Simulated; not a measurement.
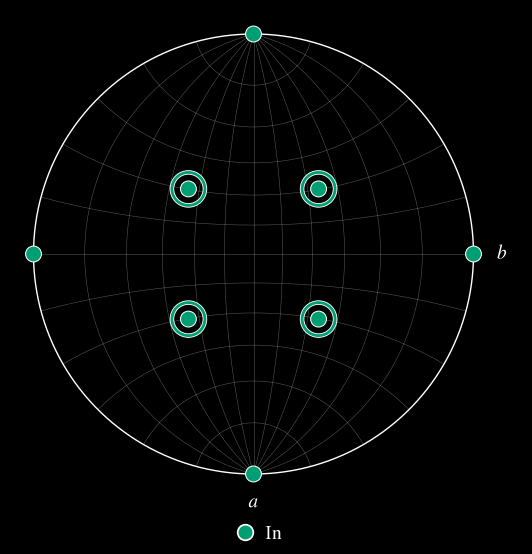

For In, the end point of a relaxation at fixed volume with DFT PBE, spin-orbit coupling, plane waves, PAW: directions from one indium atom at (0, 0, 0) to its bonded neighbours, in stereographic projection down c (filled: above the plane of the page or in it, open: below). Geometry calculated from the standardised cell; symmetry tolerance 0.002 Å.

Neighbours are counted up to 3.46 Å for In.

```cif
data_structure
_symmetry_space_group_name_H-M 'P 1'
_symmetry_Int_Tables_number 1
_cell_length_a 3.3979
_cell_length_b 3.3979
_cell_length_c 4.7380
_cell_angle_alpha 90.000
_cell_angle_beta 90.000
_cell_angle_gamma 90.000
_cell_volume 54.70
loop_
_atom_site_label
_atom_site_type_symbol
_atom_site_fract_x
_atom_site_fract_y
_atom_site_fract_z
_atom_site_occupancy
In1 In 0.00000 0.00000 0.00000 1
In2 In 0.50000 0.50000 0.50000 1
```

**How many neighbours are there, and at what angles?**

12: 8 In at 3.37 Å, 4 In at 3.40 Å. Angles between bonds: 60° (24×), 89° (4×), 90° (4×), 91° (4×), 120° (24×), 180° (6×).

**What is the site's symmetry in the crystal?**

Point group 4/mmm (D4h), order 16: one fourfold axis, four twofold axes, five mirror planes, an inversion centre. In I4/mmm, No. 139 this is Wyckoff position 2a.

Cost: a run of the PBE fixed-volume relaxation with spin-orbit coupling behind this took 3.2 min of wall time on 4 threads (processor not recorded). The program was a development build.
